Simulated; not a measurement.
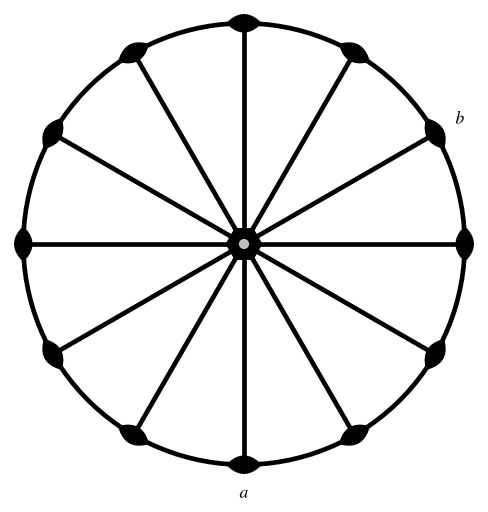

Stereographic projection: heavy lines are mirror planes (a heavy rim: a mirror in the plane of the page); lens, triangle, square and hexagon are 2-, 3-, 4- and 6-fold axes, a lens in an open square is −4, a triangle in an open hexagon −6; thin dashed diameters join the ends of axes that lie in the page; a small open circle marks inversion. The c axis points at the viewer. Computed from the symmetry operations of a computed or model structure of composition Mn, which need not be its known form.

> Name the crystal class.

6/mmm (D6h), order 24, hexagonal system: one sixfold axis, six twofold axes, seven mirror planes, an inversion centre.

> Can such a crystal be piezoelectric, pyroelectric or chiral?

It is centrosymmetric, so neither piezoelectric nor pyroelectric; it is not chiral.

Timing: the RPBE relaxation behind this (2 atoms in its input) needed 15 min (wall time) on 2 threads of Intel Xeon Platinum 8259CL (Skylake/Cascade Lake). The host was shared, and the program was a development build.
